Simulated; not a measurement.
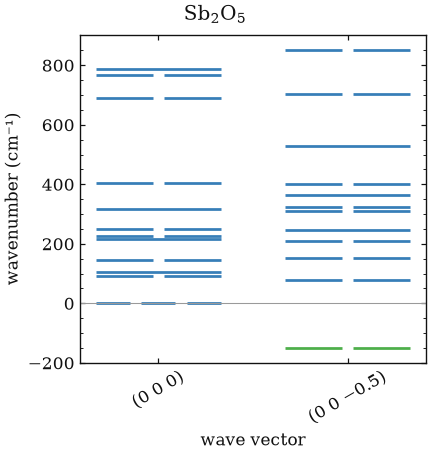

Plotted: phonon frequencies at several wave vectors (in fractions of the reciprocal vectors of the given cell) for Sb₂O₅, space group P-62m (No. 189) (cell built by us, not taken from a database). Imaginary frequencies are drawn as negative.

Structure:
```yaml
crystal:
  lattice:
    - [6.19028, 0.00000, 0.00000]
    - [-3.09514, 5.36094, 0.00000]
    - [0.00000, 0.00000, 3.86578]
  atoms:
    - { symbol: Sb, position: [0.33333, 0.66667, 0.50000] }
    - { symbol: Sb, position: [0.66667, 0.33333, 0.50000] }
    - { symbol: O, position: [0.33333, 0.66667, 0.00000] }
    - { symbol: O, position: [0.00000, 0.37360, 0.50000] }
    - { symbol: O, position: [0.62640, 0.62640, 0.50000] }
    - { symbol: O, position: [0.37360, 0.00000, 0.50000] }
    - { symbol: O, position: [0.66667, 0.33333, 0.00000] }
```

Calculation: harmonic phonon frequencies at the irreducible points of a q mesh with atoms at rest in the given cell, q in fractions of the reciprocal cell vectors, no long-range term at q = 0, imaginary frequencies are negative, the first points where there are many; plane waves with PAW datasets. Level: PBE, no spin polarisation.

- wave cutoff: 420 eV
- k mesh: 6×6×10
- occupations: Gaussian
- smearing width: 0.01 eV
- pressure: 0 GPa
- phonon method: linear response
- q mesh: 1×1×2

Are there unstable modes?

Answer. Two modes are imaginary at (0 0 −0.5), the softest at 150.0i cm⁻¹, so the structure is dynamically unstable.

Where does the highest mode lie?

Answer. The highest mode among the wave vectors computed lies at 861.7 cm⁻¹, at (0 0 −0.5) (at the zone centre itself the field of polar modes is left out).

Caveats: a crossing between the sampled k points may be missed; vibrations at or below zero.

Timing: the PBE phonon run behind this needed 11 min of wall time on one thread of Arm Neoverse V1, with a peak memory of 1.6 GiB. The command was `dft run input.yaml --threads 1 --pin off --max-ram 2560MiB --backend cpu --events-out ev --progress --plain --runs-dir out`. The host was shared, and the program was a development build.
